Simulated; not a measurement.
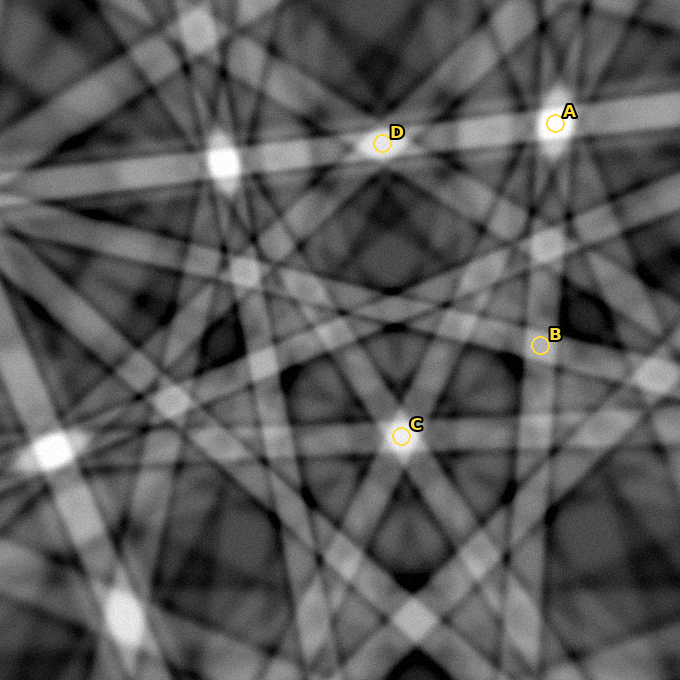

Simulated Kikuchi (electron backscatter) pattern at 10 kV: kinematic bands of width 2θ(Bragg) in gnomonic projection, seen from the camera side; the frame spans ±37° from its centre. Crystal: Si, space group Pm-3n (No. 223), a = 4.915 Å. Structure: the end point of a relaxation with DFT, PBE, plane waves (420 eV) with PAW, scalar-relativistic; the starting structure was generated, so it need not be a known form of this composition.

Pole A is [102] and pole B is [112].

Q: Index the poles C and D.

A: C is [111], 39.2° from A and 19.5° from B. D is [101], 18.4° from A and 30.0° from B.

Q: Which band joins A and B, and how wide is it?

A: It comes from the planes common to both zones. The strongest order is 2 0 -1 with d = 2.198 Å, so the band is 2θ = 3.2° wide (λ = 0.1220 Å).

Cost: the PBE relaxation behind this (8 atoms in its input) took 6.7 s (wall time) on 2 threads (processor not recorded). The program was a development build.
